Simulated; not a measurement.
**Nudged elastic band, with input and output: GeSi16 (charge +12) (part 2 of 2)**

GeSi16 (defect cell, 17 atoms in the cell, total charge +12); DFT PBE, scalar-relativistic, plane waves, PAW, PAW set soft_1; cutoff 420 eV, 2×2×2 k-mesh, Gaussian smearing of 0.05 eV. The run did not end well. One setting was made poor on purpose. It belongs to a series of runs on one base structure; here: an input spoilt on purpose.

Geometry of the input (Å; fractional positions):
```
0.0000  5.4300  5.4300
5.4300  0.0000  5.4300
5.4300  5.4300  0.0000
Si 0.0115  -0.0348  0.0103
Si 0.1588  0.1131  0.1144
Si 0.0177  -0.0024  0.4862
Si 0.1268  0.1067  0.6383
Si 0.0115  0.5120  0.0104
Si 0.1015  0.6018  0.1940
Si -0.0251  0.4753  0.5738
Si 0.1269  0.6274  0.6385
Si 0.5223  0.0229  -0.0687
Si 0.6123  0.1130  0.1146
Si 0.4971  -0.0023  0.4865
Si 0.6489  0.1494  0.5518
Si 0.4647  0.5121  0.0102
Si 0.6124  0.6594  0.1144
Si 0.4971  0.5181  0.4863
Si 0.6063  0.6273  0.6382
Ge 0.8120  0.3127  0.0616
```

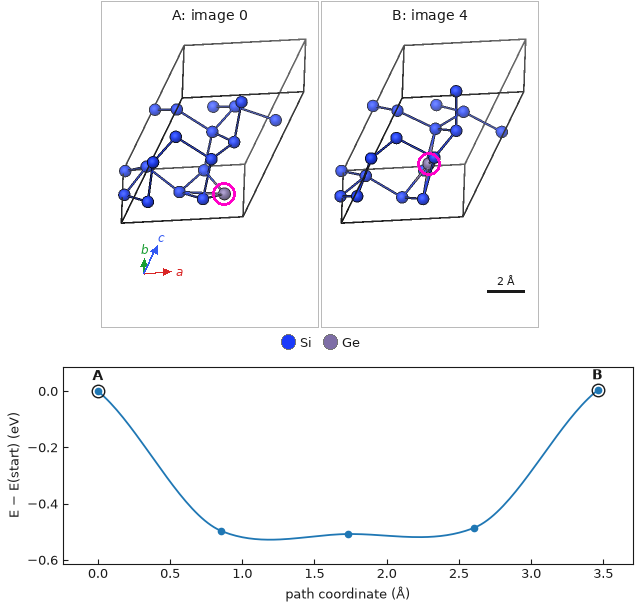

**Figure 1.** Images of the last band (counted from 0; ball-and-stick, reduced simulation cell, seen at an oblique angle), with the moving atom and its periodic copies ringed, above the energy along the path; the line is a cubic interpolation that uses the forces. No image lies above both ends; the end is 0.003 eV above the start. The path is 3.46 Å long, and Ge17 moves most (1.95 Å). The band had not converged after 3 iterations. The end points carry forces over 0.1 eV/Å, so they aren't fully relaxed minima and the barriers are approximate.

```
preconditioner: auto → Kerker (q_TF=auto, 2.097 Å⁻¹)  [metal: Δε(μ)=0.030 eV  Ē_g=7.181 eV  σ=0.050 eV  W_gap=0.32  n_scr=58 (ndim 8)  ℏωp=15.5 eV  f_vac=0.000  D(μ)=6.31/eV (n_scr^D=26)]
Step cancelled. What follows is not a result of the run: it is the report of the last solve that finished, which converged after 11 SCF iterations.
Free energy (F): -14538.835635 eV
Harris-Foulkes:  -14538.835635 eV  (|F-HF|=1.83e-9)
Internal energy: -14538.821893 eV  (E = F + TS)
E sigma→0 (E₀):  -14538.828764 eV
Entropy (-TS):   -0.013743 eV (-0.808 meV/atom)
Fermi energy:    5.520353 eV
--- Per-component energies (eV) ---
  E_band       = -113.732953
  E_kinetic    = 590.449625
  E_local      = -3416.322283  (includes V_loc(G=0)·N_el)
  E_nonlocal   = 538.937045
  E_hartree    = 1577.704115
  E_xc         = -856.133852
  E_vxc        = -674.935877  (∫ρ·V_xc dr)
  E_paw        = -10186.132424  (= ΣΔE_a)
  E_vpaw       = -307.269650  (= ΣTr[D̂ρ^β])
  E_aug_tail   = 0.000647  (compensation charges beyond the density's cutoff)
  E_ewald      = -2787.324768
  E_smearing   = -0.013743  (= −TS)
  E_closure    = -0.000000  (closes the sum)
  E_deformation_potential = 162.705399  (in the stress; not in F)
  Σ components = -14538.835635   (vs F -14538.835635, Δ=0.00e0)
--- Forces (eV/Å), atoms counted from 1 ---
  atom   1  Si     0.01988269    -0.12531853    -0.23487232
  atom   2  Si    -0.02740523     0.33956351     0.02740317
  atom   3  Si     0.13412701     0.05666771    -0.13416054
  atom   4  Si    -0.06282891     0.04453453     0.09118254
  atom   5  Si     0.23517215    -0.12527638    -0.02027016
  atom   6  Si     0.13623543     0.01419621    -0.13615539
  atom   7  Si    -0.22732105     0.40141594     0.22781305
  atom   8  Si    -0.09126392     0.04457104     0.06306469
  atom   9  Si     0.13019573    -0.33840961    -0.13046472
  atom  10  Si    -0.18594052    -0.35108935    -0.10538215
  atom  11  Si    -0.03395164     0.02729864     0.05422131
  atom  12  Si    -0.08801975     0.20480919     0.08844123
  atom  13  Si    -0.06007791    -0.19863999     0.05970810
  atom  14  Si     0.10429340    -0.35138132     0.18578440
  atom  15  Si    -0.05421772     0.02708096     0.03439048
  atom  16  Si    -0.01735747    -0.04113059     0.01701876
  atom  17  Ge     0.08848565     0.37108488    -0.08773031
  max |Σ_I F_I| component: 2.32e-5 eV/Å
--- Band table (eV; the first three rows and the last of 8) ---
  k-point 0: bands = ["-18.1525", "-18.1281", "-18.1125", "-18.1095", "-18.1022", "-5.6143", "-3.1913", "-2.7679", "-2.7480", "-2.6376", "-2.1351", "-1.0678", "-0.8761", "-0.8404", "-0.7294", "-0.6687", "-0.6092", "0.2026", "0.3719", "0.4218", "3.2077", "3.6205", "3.6708", "4.0092", "4.4697", "4.5378", "4.6179", "5.3418", "5.4907", "5.6079", "5.7763", "5.8211", "5.9617", "5.9664", "6.2522", "6.7500", "6.9099", "6.9945", "7.2941", "7.9254", "8.0250", "8.0784", "8.2310", "8.4261", "8.5399", "8.6380", "8.7621", "9.0415", "9.1055", "9.3522"]
  k-point 1: bands = ["-18.1525", "-18.1281", "-18.1125", "-18.1095", "-18.1022", "-5.3003", "-4.0630", "-2.8657", "-2.5979", "-2.4635", "-2.2318", "-2.0893", "-1.9257", "-0.4701", "0.1912", "0.4203", "0.7138", "0.8555", "0.9963", "1.6632", "2.8946", "3.0707", "3.0927", "3.2645", "3.5996", "3.7931", "3.8339", "4.4440", "4.6143", "4.7454", "5.0212", "5.1251", "5.2566", "5.5797", "6.0843", "6.2223", "6.3485", "6.7203", "7.9031", "8.0190", "8.5991", "8.6618", "9.0127", "9.1309", "9.1336", "9.7804", "10.0947", "10.2343", "10.8999", "10.9855"]
  k-point 2: bands = ["-18.1525", "-18.1281", "-18.1125", "-18.1095", "-18.1022", "-5.2892", "-4.0975", "-2.9305", "-2.5539", "-2.3457", "-2.2265", "-2.0996", "-1.9794", "-0.4623", "0.1696", "0.5044", "0.6910", "0.8560", "0.9357", "1.5879", "2.8999", "3.0686", "3.1424", "3.2991", "3.6655", "3.7687", "3.8290", "4.4522", "4.5512", "4.8796", "5.0017", "5.0354", "5.2965", "5.4912", "6.1197", "6.1613", "6.2802", "6.8018", "7.7954", "8.0482", "8.6820", "8.7909", "8.9454", "9.0650", "9.2056", "10.0737", "10.2247", "10.2605", "10.6413", "10.7323"]
  k-point 7: bands = ["-18.1525", "-18.1281", "-18.1125", "-18.1095", "-18.1022", "-5.2891", "-4.0976", "-2.9305", "-2.5538", "-2.3457", "-2.2265", "-2.0996", "-1.9795", "-0.4623", "0.1696", "0.5044", "0.6910", "0.8561", "0.9358", "1.5878", "2.8998", "3.0686", "3.1425", "3.2990", "3.6655", "3.7687", "3.8289", "4.4521", "4.5511", "4.8796", "5.0016", "5.0354", "5.2966", "5.4911", "6.1198", "6.1613", "6.2802", "6.8020", "7.7953", "8.0482", "8.6821", "8.7908", "8.9453", "9.0646", "9.2059", "10.0732", "10.2250", "10.2616", "10.6386", "10.7364"]
End of that report.
this run last wrote the band of iteration 3 to [file]
Error: SIGTERM received: cancelled by the caller after 1 completed SCF iterations
```

### The last band as extended XYZ (Å, eV, eV/Å)
```
17
Lattice="0.0000 5.4300 5.4300 5.4300 0.0000 5.4300 5.4300 5.4300 0.0000" Properties=species:S:1:pos:R:3:forces:R:3 image=0 energy=-14538.34975
Si   -0.1332    0.1185   -0.1265   -0.2232   0.0442  -0.0443
Si    1.2349    1.4831    1.4762   -0.0557   0.2363   0.0487
Si    2.6274    2.7364    0.0834   -0.0391  -0.0236   0.0383
Si    4.0454    4.1548    1.2678    0.0226   0.0403  -0.0396
Si    2.8366    0.1189    2.8426    0.0514   0.0464   0.2286
Si    4.3216    1.6046    3.8189    0.7872   0.7841  -0.7899
Si    5.6968    2.9797    2.4449   -0.1165  -0.1155   0.1175
Si    6.8737    4.1557    4.0957    0.0395   0.0389  -0.0226
Si   -0.2487    2.4632    2.9607   -0.7780  -0.7797   0.7736
Si    1.2359    3.9471    3.9383   -0.0491  -0.0449  -0.2409
Si    2.6294    5.3412    2.6870   -0.0399  -0.0385   0.0219
Si    3.8072    6.5199    4.3348    0.1095   0.1101  -0.1083
Si    2.8356    2.5785    5.3039    0.0456  -0.2294  -0.0400
Si    4.2020    3.9465    6.9059    0.2323  -0.0508   0.0473
Si    5.4541    5.3399    5.5127   -0.0237  -0.0391   0.0391
Si    6.8718    6.7576    6.6987    0.0410   0.0213  -0.0392
Ge    2.0325    4.7439    6.1073   -0.0042  -0.0001   0.0100
17
Lattice="0.0000 5.4300 5.4300 5.4300 0.0000 5.4300 5.4300 5.4300 0.0000" Properties=species:S:1:pos:R:3:forces:R:3 image=1 energy=-14538.84667
Si   -0.0368    0.0874   -0.2206    0.0457   0.0313  -0.0403
Si    1.3084    1.4168    1.4027    0.0932   0.2180  -0.0954
Si    2.6225    2.8317    0.0894   -0.1380   0.0432   0.1375
Si    4.0314    4.2711    1.2549    0.0930   0.0469  -0.0724
Si    2.9323    0.0880    2.7478    0.0408   0.0319  -0.0458
Si    4.3941    1.6653    3.7478    0.0278  -0.0302  -0.0279
Si    5.6484    3.1662    2.4946    0.2117   0.3861  -0.2108
Si    6.8879    4.2722    4.1111    0.0731   0.0477  -0.0931
Si   -0.2419    2.1769    2.9542   -0.1068  -0.3334   0.1053
Si    1.1619    3.7846    3.9065   -0.0980  -0.3526  -0.1903
Si    2.5134    5.3216    2.7152   -0.2391  -0.1249   0.0334
Si    3.7632    6.5389    4.3802   -0.0017   0.3262   0.0042
Si    2.8193    2.4932    5.3214    0.0621  -0.2093  -0.0621
Si    4.2338    3.7834    6.9805    0.1895  -0.3535   0.0965
Si    5.4268    5.3200    5.6300   -0.0343  -0.1268   0.2408
Si    6.7642    6.8718    6.8073   -0.1409   0.0157   0.1400
Ge    2.4509    4.9077    5.6903   -0.0780   0.3835   0.0806
17
Lattice="0.0000 5.4300 5.4300 5.4300 0.0000 5.4300 5.4300 5.4300 0.0000" Properties=species:S:1:pos:R:3:forces:R:3 image=2 energy=-14538.85740
Si    0.0283   -0.0232   -0.2309   -0.0305   0.0776  -0.1868
Si    1.5145    1.3017    1.1981    0.1755   0.2278  -0.1761
Si    2.7162    2.9136   -0.0031   -0.0032   0.0182   0.0037
Si    4.0233    4.3121    1.3017    0.0101   0.0795   0.0121
Si    2.9438   -0.0228    2.6844    0.1874   0.0784   0.0290
Si    4.2559    1.5426    3.8871    0.0691  -0.0595  -0.0686
Si    5.4265    3.1638    2.7173   -0.0039   0.4488   0.0053
Si    6.8418    4.3128    4.1203   -0.0127   0.0791  -0.0106
Si    0.0027    2.1469    2.7104    0.0131  -0.6382  -0.0136
Si    1.1870    3.7376    3.8937   -0.1416  -0.3875  -0.1429
Si    2.4907    5.4104    2.7361   -0.1790   0.0800  -0.0241
Si    3.9207    6.7372    4.2233   -0.1948   0.1977   0.1970
Si    2.7135    2.4499    5.4283   -0.0022  -0.4267   0.0022
Si    4.2478    3.7366    6.9563    0.1410  -0.3883   0.1408
Si    5.4067    5.4089    5.6534    0.0229   0.0796   0.1801
Si    6.5998    6.9774    6.9726   -0.0659  -0.0600   0.0650
Ge    2.7172    4.8987    5.4254    0.0148   0.5936  -0.0125
17
Lattice="0.0000 5.4300 5.4300 5.4300 0.0000 5.4300 5.4300 5.4300 0.0000" Properties=species:S:1:pos:R:3:forces:R:3 image=3 energy=-14538.83563
Si    0.0061   -0.1098   -0.2030    0.0199  -0.1253  -0.2349
Si    1.6703    1.1047    1.0436   -0.0274   0.3396   0.0274
Si    2.8086    2.8286   -0.0944    0.1341   0.0567  -0.1342
Si    3.9769    4.2670    1.3131   -0.0628   0.0445   0.0912
Si    2.9170   -0.1097    2.7079    0.2352  -0.1253  -0.0203
Si    4.0901    1.4368    4.0539    0.1362   0.0142  -0.1362
Si    5.2087    3.1595    2.9358   -0.2273   0.4014   0.2278
Si    6.8312    4.2673    4.1674   -0.0913   0.0446   0.0631
Si    0.2467    2.1839    2.4674    0.1302  -0.3384  -0.1305
Si    1.1999    3.7907    3.8721   -0.1859  -0.3511  -0.1054
Si    2.5041    5.5212    2.6701   -0.0340   0.0273   0.0542
Si    4.1266    6.8526    4.0178   -0.0880   0.2048   0.0884
Si    2.6087    2.4987    5.5347   -0.0601  -0.1986   0.0597
Si    4.2712    3.7901    6.9442    0.1043  -0.3514   0.1858
Si    5.4737    5.5206    5.6405   -0.0542   0.0271   0.0344
Si    6.4656    7.0978    7.1082   -0.0174  -0.0411   0.0170
Ge    2.9875    4.9113    5.1564    0.0885   0.3711  -0.0877
17
Lattice="0.0000 5.4300 5.4300 5.4300 0.0000 5.4300 5.4300 5.4300 0.0000" Properties=species:S:1:pos:R:3:forces:R:3 image=4 energy=-14538.34701
Si   -0.0178   -0.0866   -0.0884    0.0182  -0.0388  -0.0401
Si    1.6190    1.0987    1.0962   -0.0963   0.0968   0.0964
Si    2.8038    2.7357   -0.0887    0.0393  -0.0184  -0.0392
Si    3.9904    4.1570    1.3255   -0.0437   0.0449   0.0143
Si    2.8035   -0.0867    2.7330    0.0401  -0.0387  -0.0182
Si    3.9902    1.3269    4.1550   -0.0450   0.0135   0.0451
Si    5.1609    2.9858    2.9842    0.1290  -0.1290  -0.1290
Si    6.8196    4.1569    4.1548   -0.0144   0.0448   0.0437
Si    0.2460    2.4697    2.4690    0.7559  -0.7563  -0.7559
Si    1.2355    3.9503    3.9503   -0.2626  -0.0579  -0.0579
Si    2.5938    5.5511    2.5757   -0.0399   0.0400  -0.2131
Si    4.1951    6.9106    3.9499    0.0602   0.2650  -0.0602
Si    2.5943    2.5766    5.5507   -0.0378  -0.2115   0.0378
Si    4.1947    3.9502    6.9096    0.0580  -0.0581   0.2628
Si    5.5694    5.5512    5.5513    0.2132   0.0402   0.0400
Si    6.5361    7.0398    7.0389   -0.8008   0.8017   0.8009
Ge    3.4152    4.7316    4.7300    0.0266  -0.0383  -0.0273
```

### Outcome

```csv
quantity,value
outcome,stopped at the time limit
"highest image above the start (band not converged)",0.003 eV
"highest image above the end",0.000 eV
hardware,"1 thread of AMD EPYC 7571, 64 GiB of memory available, shared host"
wall time,4 min
peak memory,0.77 GiB
```

### Diagnosis

The run was cut off by its time limit, so the output is incomplete. A deliberately poor setting: bad input.
